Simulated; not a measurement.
# Band-structure calculation of BiClO (part 2 of 2)

BiClO (R-3m, 6 atoms in the cell); DFT, r2SCAN+rVV10, plane waves, PAW, no spin polarisation; cutoff 500 eV, 8×8×8 k-mesh, Fermi–Dirac smearing of 0.03 eV. The structure was built on a prototype by a generator; it need not be a known phase. The geometry comes from this level: r2scan-rvv10.

Geometry of the input (Å; fractional positions):
```
1.9813  1.1439  9.3587
-1.9813  1.1439  9.3587
0.0000  -2.2878  9.3587
Bi 0.7803  0.7803  0.7803
Bi 0.2197  0.2197  0.2197
Cl 0.6159  0.6159  0.6159
Cl 0.3841  0.3841  0.3841
O  0.1380  0.1380  0.1380
O  0.8620  0.8620  0.8620
```

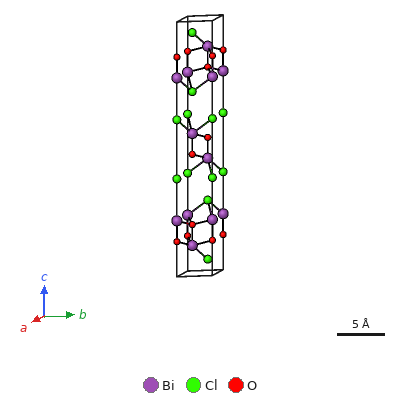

Fig. 1: The structure (ball-and-stick view of the cell 3 times as large as that of the calculation, set on its symmetry axes, seen slightly off an axis). An atom can appear more than once, as a periodic image.

## File bands.tsv, continued
```
0.335686	-24.314976	-24.209143	-24.209143	-24.209103	-24.209103	-24.165819	-24.149868	-24.149868	-24.115128	-24.115128	-20.654621	-18.925641	-16.118038	-15.880213	-10.646587	-9.000201	-5.271456	-4.806734	-4.806734	-3.741081	-3.537975	-3.537975	-2.975593	-2.975593	-2.800398	-2.800398	-1.958272	-1.785288	2.408438	2.614856	2.866122	2.866122	4.027650
1.361172	-24.335383	-24.329224	-24.190902	-24.175172	-24.171784	-24.166097	-24.166083	-24.129421	-24.116333	-24.116199	-19.340845	-19.271524	-15.560374	-15.557262	-11.323022	-11.253069	-6.784838	-5.316239	-5.305681	-5.116623	-4.333364	-4.065564	-3.128542	-2.953839	-2.768061	-2.721357	-1.628643	-1.628075	3.047717	3.129490	4.033499	4.118241	5.052543
1.591553	-24.335383	-24.329224	-24.190902	-24.175172	-24.171784	-24.166097	-24.166083	-24.129421	-24.116333	-24.116199	-19.340845	-19.271524	-15.560374	-15.557262	-11.323022	-11.253069	-6.784838	-5.316239	-5.305681	-5.116623	-4.333364	-4.065564	-3.128542	-2.953839	-2.768061	-2.721357	-1.628643	-1.628075	3.047717	3.129490	4.033499	4.118241	5.052543
2.151675	-24.373515	-24.312835	-24.183770	-24.178980	-24.169793	-24.155752	-24.155012	-24.122583	-24.121130	-24.114858	-19.664543	-19.065884	-15.649492	-15.587072	-11.476887	-10.822006	-5.906222	-5.849021	-5.545206	-4.437872	-4.350776	-3.621777	-3.075410	-2.972520	-2.874988	-2.869490	-2.139465	-1.794343	2.297932	2.859410	4.341559	4.638977	4.811977
2.699823	-24.333831	-24.330752	-24.191001	-24.175121	-24.171719	-24.166162	-24.166112	-24.129467	-24.116292	-24.116213	-19.322455	-19.288835	-15.558981	-15.557524	-11.307745	-11.271317	-6.790006	-5.340131	-5.243084	-5.146168	-4.333966	-4.080168	-3.158681	-2.895434	-2.843753	-2.668483	-1.640883	-1.612227	3.013161	3.171036	4.021905	4.127916	5.062048
2.925280	-24.333831	-24.330752	-24.191001	-24.175121	-24.171719	-24.166162	-24.166112	-24.129467	-24.116292	-24.116213	-19.322455	-19.288835	-15.558981	-15.557524	-11.307745	-11.271317	-6.790006	-5.340131	-5.243084	-5.146168	-4.333966	-4.080168	-3.158681	-2.895434	-2.843753	-2.668483	-1.640883	-1.612227	3.013161	3.171036	4.021905	4.127916	5.062048
3.438023	-24.373544	-24.312879	-24.183782	-24.178999	-24.169803	-24.155754	-24.155015	-24.122510	-24.121074	-24.114848	-19.664499	-19.065919	-15.660129	-15.575990	-11.491145	-10.803298	-5.949415	-5.858832	-5.367310	-4.633844	-4.384257	-3.834500	-3.126343	-2.738717	-2.664777	-2.662274	-2.390332	-1.763887	2.016426	3.098356	4.413650	4.464350	5.040774
```

## File rho_z.tsv
```
# z_ang	rho[e/angstrom^3]
# format = dft-planar-average/11
# lattice	1.981318097	1.143914534	9.358714313
# lattice	-1.981318097	1.143914534	9.358714313
# lattice	0.000000000	-2.287829075	9.358714312
# sites	6
# site	83	0.000000000	-0.000000005	21.908322186
# site	83	0.000000000	-0.000000001	6.167820751
# site	17	0.000000000	-0.000000004	17.291331015
# site	17	0.000000000	-0.000000003	10.784811922
# site	8	0.000000000	-0.000000001	3.873170111
# site	8	0.000000000	-0.000000006	24.202972827
0.000000	3.489026e-1
0.267619	3.623934e-1
0.535239	3.977437e-1
0.802858	4.434788e-1
1.070478	4.888849e-1
1.338097	5.270312e-1
1.605716	5.534129e-1
1.873336	5.649477e-1
2.140955	5.603980e-1
2.408574	5.407120e-1
2.676194	5.092239e-1
2.943813	4.708395e-1
3.211433	4.302499e-1
3.479052	3.916909e-1
3.746671	3.594973e-1
4.014291	3.370779e-1
4.281910	3.254105e-1
4.549530	3.220120e-1
4.817149	3.218222e-1
5.084768	3.220120e-1
5.352388	3.254105e-1
5.620007	3.370779e-1
5.887626	3.594973e-1
6.155246	3.916909e-1
6.422865	4.302499e-1
6.690485	4.708395e-1
6.958104	5.092239e-1
7.225723	5.407120e-1
7.493343	5.603980e-1
7.760962	5.649477e-1
8.028582	5.534129e-1
8.296201	5.270312e-1
8.563820	4.888849e-1
8.831440	4.434788e-1
9.099059	3.977437e-1
9.366678	3.623934e-1
```

## File v_z.tsv
```
# z_ang	v_es[eV]	v_tot[eV]
# format = dft-planar-average/11
# xc	r2scan
# density_cutoff_ev	2500
# datasets	Bi=:simpson_from_first_knot:soft:shift=0	Cl=:simpson_from_first_knot:soft:shift=0	O=:simpson_from_first_knot:soft:shift=0
# lattice	1.981318097	1.143914534	9.358714313
# lattice	-1.981318097	1.143914534	9.358714313
# lattice	0.000000000	-2.287829075	9.358714312
# sites	6
# site	83	0.000000000	-0.000000005	21.908322186
# site	83	0.000000000	-0.000000001	6.167820751
# site	17	0.000000000	-0.000000004	17.291331015
# site	17	0.000000000	-0.000000003	10.784811922
# site	8	0.000000000	-0.000000001	3.873170111
# site	8	0.000000000	-0.000000006	24.202972827
0.000000	5.496283e0	-4.027419e0
0.267619	5.384417e0	-4.162060e0
0.535239	5.046803e0	-4.547880e0
0.802858	4.507803e0	-5.145042e0
1.070478	3.893120e0	-5.827257e0
1.338097	3.332872e0	-6.452852e0
1.605716	2.854975e0	-7.011504e0
1.873336	2.487289e0	-7.497118e0
2.140955	2.263643e0	-7.844541e0
2.408574	2.205440e0	-7.997191e0
2.676194	2.331173e0	-7.929512e0
2.943813	2.634759e0	-7.644040e0
3.211433	3.044939e0	-7.218152e0
3.479052	3.446371e0	-6.774793e0
3.746671	3.787694e0	-6.362525e0
4.014291	4.068511e0	-5.998988e0
4.281910	4.257950e0	-5.751095e0
4.549530	4.354037e0	-5.632784e0
4.817149	4.380193e0	-5.603311e0
5.084768	4.354037e0	-5.632784e0
5.352388	4.257950e0	-5.751095e0
5.620007	4.068511e0	-5.998988e0
5.887626	3.787694e0	-6.362525e0
6.155246	3.446371e0	-6.774793e0
6.422865	3.044939e0	-7.218152e0
6.690485	2.634759e0	-7.644040e0
6.958104	2.331173e0	-7.929512e0
7.225723	2.205440e0	-7.997191e0
7.493343	2.263643e0	-7.844541e0
7.760962	2.487289e0	-7.497118e0
8.028582	2.854975e0	-7.011504e0
8.296201	3.332872e0	-6.452852e0
8.563820	3.893120e0	-5.827257e0
8.831440	4.507803e0	-5.145042e0
9.099059	5.046803e0	-4.547880e0
9.366678	5.384417e0	-4.162060e0
```

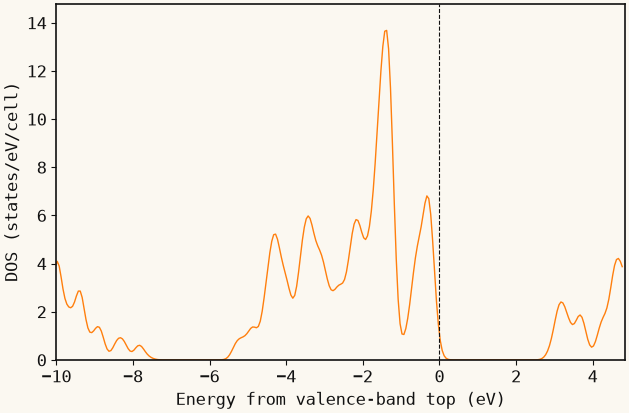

Fig. 2: Density of states (the curve is built from the levels of the k mesh with Gaussians 0.3 eV wide, which also blur the band edges), with energies from the valence-band top. There is a gap of 2.89 eV on the k-point mesh. Small ripples come from the finite k-point mesh.

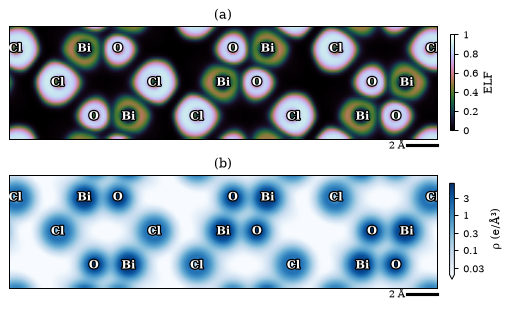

Fig. 3: (a) electron localisation function; (b) valence pseudo-density on the (110) plane of the conventional cell. Bi–O (2.29 Å): ρ is about 0.5 e/Å³ halfway; the ELF peaks at about 0.85 in the valence shell of O, 0.6 Å from its nucleus, and drops to about 0.20 between the two atoms. Bi–Cl (2.89 Å): ρ at the midpoint is about 0.24 e/Å³; the ELF peaks at about 0.85 in the valence shell of Cl, 0.8 Å from its nucleus, and drops to about 0.20 between the two atoms. Bi–O (2.39 Å): ρ at the midpoint is about 0.42 e/Å³; the ELF peaks at about 0.85 in the valence shell of O, 0.6 Å from its nucleus, and drops to about 0.20 between the two atoms. Away from the nuclei the density in this plane falls to 0.005 e/Å³ at its lowest. The strong features right at Bi lie inside the PAW spheres (semicore, d or f shells) and say nothing about bonding. The plotted fields are those of the smooth pseudo-waves, so they aren't physical inside the PAW spheres.

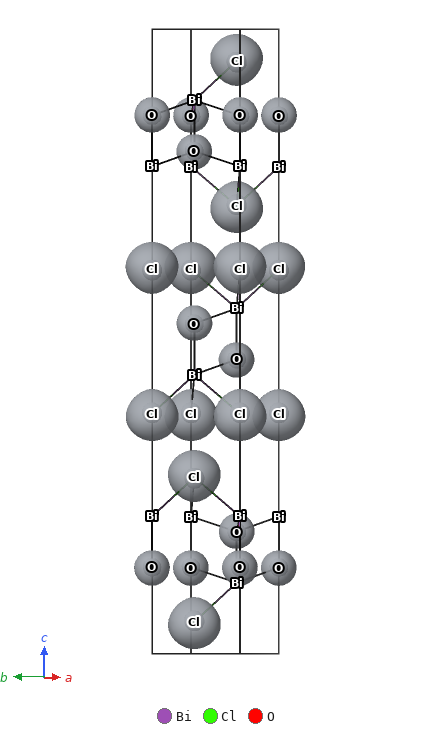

Fig. 4: Isosurface of the ELF at 0.75 (grey), seen at an oblique angle. Core shells and regions of very low density are left out. Sticks mark near contacts. The outline is the cell set on symmetry axes. Profiles from the grid: Bi–O (2.29 Å): the ELF peaks at about 0.85 in the valence shell of O, 0.6 Å from its nucleus, and drops to about 0.20 between the two atoms. Bi–Cl (2.89 Å): the ELF peaks at about 0.85 in the valence shell of Cl, 0.8 Å from its nucleus, and drops to about 0.20 between the two atoms.

The r2SCAN+rVV10 single point behind this (6 atoms in its input) took 29 s on 2 threads of Arm Neoverse V2, with a peak memory of 1 GiB. Command: `dft run input.yaml --threads 2 --pin off --max-ram 2211MiB --backend cpu --events-out ev --progress --plain --runs-dir out`. The host was shared with other jobs. The program was a development build.
